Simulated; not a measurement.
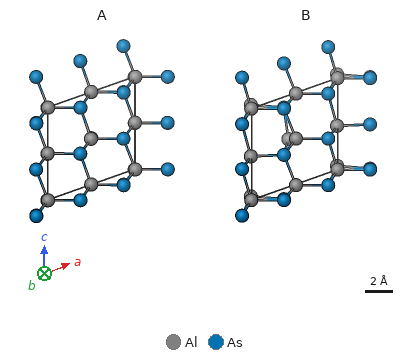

Two geometries of crystalline Al₈As₇ (a generated structure, set up in P1) (coarse preliminary run), drawn at one scale. One is the start of a relaxation, the other its converged end. A ball-and-stick model of the cell of the calculation, reduced to other axes (origin shifted), seen along the b axis. Lengths and directions refer to the drawn axes.

Method: DFT PBE, scalar-relativistic, plane waves, PAW. Settings: plane-wave cutoff 420 eV; k-point mesh 2 × 2 × 2; occupations gaussian; smearing width 0.1 eV; mesh shifted by (0.5, 0.5, 0.5); no spin polarisation; cell and atoms relaxed; force threshold 0.04 eV/Å; at most 50 steps.

### Which one is relaxed?

Structure B is the relaxed one. Case: 1 of 8 As atoms taken out at random. The largest move relative to the cell is that of an Al atom, 0.49 Å along [−3 1 1]. By element the largest moves are Al 0.49 Å, As 0.15 Å. The drawn cell changes as follows: a 8.100 → 7.999 Å (−1.2 %), b 8.100 → 8.005 Å (−1.2 %), c 8.100 → 8.007 Å (−1.2 %); the volume changes by −3.6 %. Some distances before and after: Al–As 2.428 → 2.544 Å, Al–As 2.549 → 2.450 Å, Al–As 2.488 → 2.413 Å, Al–As 2.509 → 2.448 Å. Among the angles between lasting bonds that change: Al–As–Al 107.9° → 124.7°, Al–As–Al 109.9° → 124.6°, As–Al–As 109.4° → 118.2°. The space group, which depends on the tolerance, stays P1 (No. 1). The energy falls by 0.319 eV per cell of the calculation in 8 accepted moves (9 points after the start). Largest force component: 0.76 eV/Å at the start, 0.017 eV/Å at the end. Pressure: −0.80 GPa at the start and 0.00 GPa at the end. The SCF was repeated once at an unchanged geometry on a basis and grid sized afresh for the cell, which shifted the energy by 1.9 meV per cell of the calculation at most. Cost: 63 s on 4 threads of Intel(R) Xeon(R) Processor @ 2.70GHz, on a shared host, peak memory 0.92 GiB.

Limits of the set-up: the k-point mesh may be coarse for a cell with partly filled bands.
